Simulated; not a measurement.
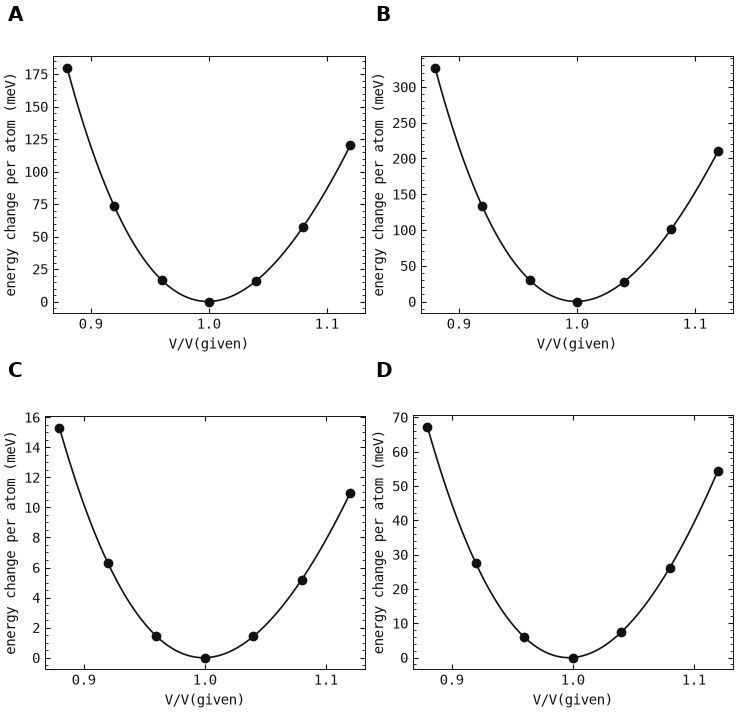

Each panel shows the energy change per atom against V/V(given) for one of these solids: Mn, Fm-3m (No. 225), 10.5 Å³/atom; Na, P6/mmm (No. 191), 38.0 Å³/atom; Os, P6/mmm (No. 191), 14.4 Å³/atom; Sc, P6_3/mmc (No. 194), 25.1 Å³/atom.

Method: plane-wave DFT, scalar-relativistic PAW made under PBE with cores redone for the functional, no dispersion; the given relaxed cell is scaled uniformly, energy at zero smearing counts from the unscaled cell, pressure at the given Fermi-Dirac smearing is positive in compression. Level: r2SCAN, no spin polarisation.

> Match the panels to the solids.

A is Mn (energy change per atom from 0 meV to 180 meV, V0 10.45 Å³/atom, B0 309 GPa); B is Os (energy change per atom from 0 meV to 327 meV, V0 14.4 Å³/atom, B0 400 GPa); C is Na (energy change per atom from 0.00 meV to 15.30 meV, V0 37.92 Å³/atom, B0 7.51 GPa); D is Sc (energy change per atom from 0.00 meV to 67.21 meV, V0 25 Å³/atom, B0 53.5 GPa).

For Mn, limits of the calculation: held non-magnetic: a magnetic state may lie lower.

Time and hardware: 28 timed runs behind this (r2SCAN equation of state) took 3.6 to 47 s of wall time each (median 19 s), on one thread of Intel Xeon Platinum 8259CL (Skylake/Cascade Lake). The hosts were shared, so the times are rough. The program was a development build.
